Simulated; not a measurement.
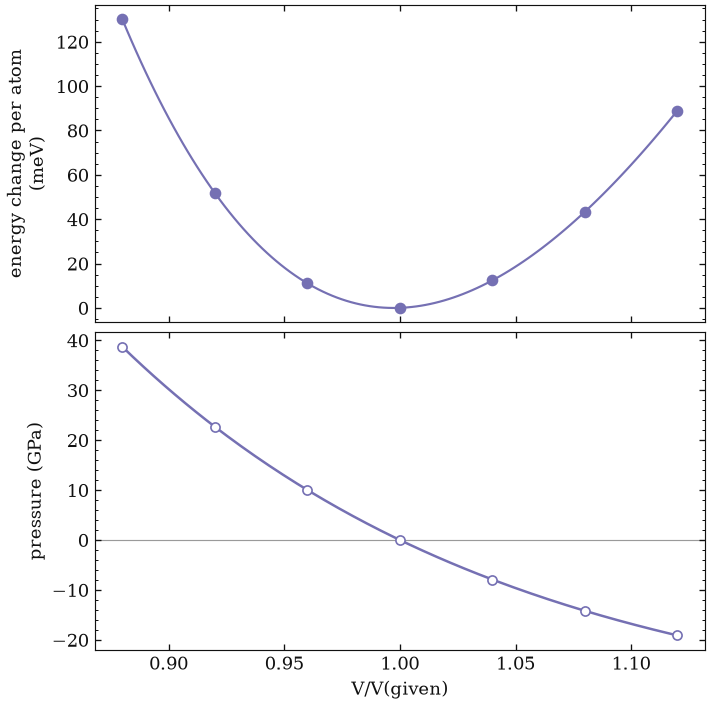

The picture above shows the energy change per atom and pressure against V/V(given) for Ni, space group P6/mmm (No. 191).

Cell as given: a = 3.931 Å, b = 3.931 Å, c = 2.364 Å, α = 90.00°, β = 90.00°, γ = 120.00°; 3 atoms.

Method: plane-wave DFT, scalar-relativistic PAW made under PBE with cores redone for the functional, no dispersion; the given relaxed cell is scaled uniformly, energy at zero smearing counts from the unscaled cell, pressure at the given Fermi-Dirac smearing is positive in compression. Level: PBEsol, no spin polarisation.

- wave cutoff: 420 eV
- smearing width: 0.1 eV
- k mesh: 10×10×15

V(given) is 10.54 Å³/atom.

> Give the fitted equation-of-state parameters.

A third-order Birch–Murnaghan fit gives V0 = 10.52 Å³/atom, B0 = 225 GPa and B′ = 4.8.

> What does the pressure do across the range?

It falls from 38.68 GPa at V/V(given) 0.88 to −19.12 GPa at 1.12, and changes sign near 1.00.

Caveats: held non-magnetic: a magnetic state may lie lower.

Time and hardware: 7 timed runs behind this (PBEsol equation of state; inputs of 3 atoms) took 3.4 to 6.2 s of wall time each (median 4.6 s), on 2 threads of Intel Xeon Platinum 8375C (Ice Lake). The hosts were shared, and the program was a development build.
